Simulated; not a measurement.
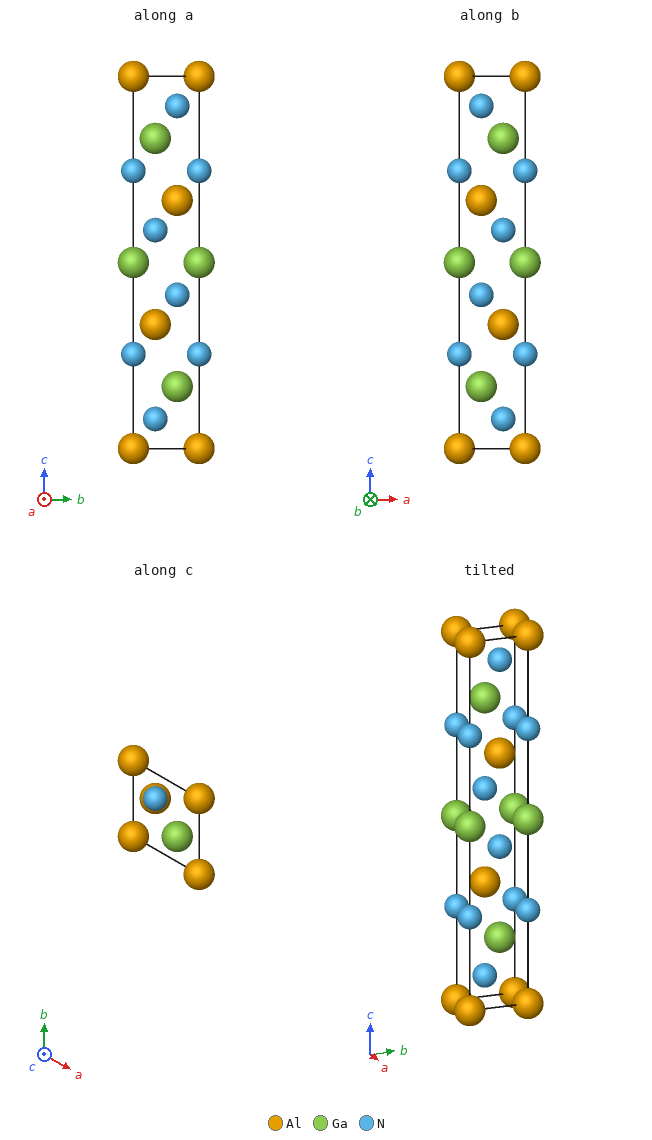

View along the a axis, along the b axis, along the c axis and slightly off an axis, drawn as a spheres-only model. Thin lines show the conventional unit cell, with boundary atoms drawn in all their periodic places.

Lattice parameters: a = 2.9495 Å, b = 2.9495 Å, c = 14.4574 Å, α = 90.000°, β = 90.000°, γ = 120.000°.

**Set out the cell and atoms as a CIF with its space group and independent sites, with free fractional coordinates to two decimals.**

```cif
data_structure
_symmetry_space_group_name_H-M 'R -3 m :H'
_symmetry_Int_Tables_number 166
_cell_length_a 2.9495
_cell_length_b 2.9495
_cell_length_c 14.4574
_cell_angle_alpha 90.000
_cell_angle_beta 90.000
_cell_angle_gamma 120.000
_cell_volume 108.92
loop_
_atom_site_label
_atom_site_type_symbol
_atom_site_symmetry_multiplicity
_atom_site_Wyckoff_symbol
_atom_site_fract_x
_atom_site_fract_y
_atom_site_fract_z
_atom_site_occupancy
Al1 Al 3 a 0.00 0.00 0.00 1
Ga1 Ga 3 b 0.3333 0.6667 0.1667 1
N1 N 6 c 0.00 0.00 0.25 1
```

Source of the structure: a structure type filled with these elements by a generator (whether the compound takes this form wasn't checked). Relaxation method: unnamed code, DFT, PBE, plane waves, PAW.

Run time: the PBE relaxation behind this (4 atoms in its input) took 7.8 s (wall time) on 2 threads of AMD EPYC 9R45 (Zen 5), with a peak memory of 0.45 GiB. The command was `dft run input.yaml --threads 2 --pin off --max-ram 2211MiB --backend cpu --events-out ev --progress --plain --runs-dir out`. The host was shared, and the program was a development build.
